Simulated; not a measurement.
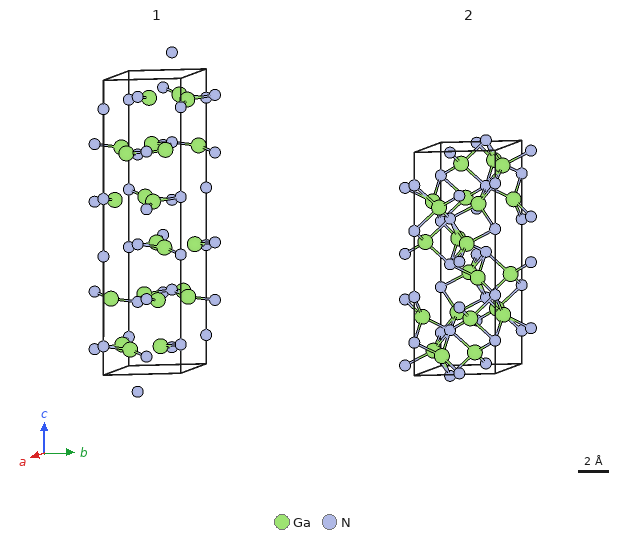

Two geometries of solid Ga$_{3}$N$_{2}$ (built on the corundum_167 type) (coarse preliminary run), drawn at one scale. One is the start of a relaxation, the other its converged end. Style: ball-and-stick. Shown: the conventional cell (3 times the calculation's cell), slightly off an axis. Lengths and directions refer to the drawn axes.

Theory: DFT PBE, scalar-relativistic, plane waves, PAW. (plane-wave cutoff 420 eV; k-point mesh 6 × 6 × 6; occupations gaussian; smearing width 0.1 eV; no spin polarisation; cell and atoms relaxed; force threshold 0.04 eV/Å; at most 70 steps)

Which geometry has the lower energy?

Answer. Structure 1 is the relaxed one. Case: anti-corundum type (R-3c, No. 167). The largest moves relative to the cell, 1.01 Å, are those of N atoms. By element the largest moves are N 1.01 Å, Ga 0.05 Å. The drawn cell changes as follows: a = b 5.568 → 5.323 Å (−4.4 %), c 15.202 → 20.083 Å (+32.1 %); the volume changes by +20.7 %. Among the contacts that change: Ga–N 2.307 → 3.442 Å, Ga–N 2.170 → 1.903 Å. Near contacts open: Ga–N (2.31 → 3.44 Å). Bond angles that change, for instance: Ga–N–Ga 101.2° → 117.8°, N–Ga–N 120.4° → 110.5°. The space group stays R-3c (No. 167). Over 15 accepted moves (19 points after the start) the energy falls by 2.595 eV per cell of the calculation. Largest force component: 0.47 eV/Å at the start, 0.018 eV/Å at the end. Pressure: 0.36 GPa at the start and −0.06 GPa at the end. The line search rejected the trial step at point 10 of the run, counted from 0. At 3 points the geometry stayed and the basis and grid were re-selected for the new cell (energy shift of 0.255 eV per cell of the calculation at most each time). The run took 3.1 min on 1 thread of Intel(R) Xeon(R) 6975P-C (Granite Rapids) (shared host), peak memory 0.65 GiB.
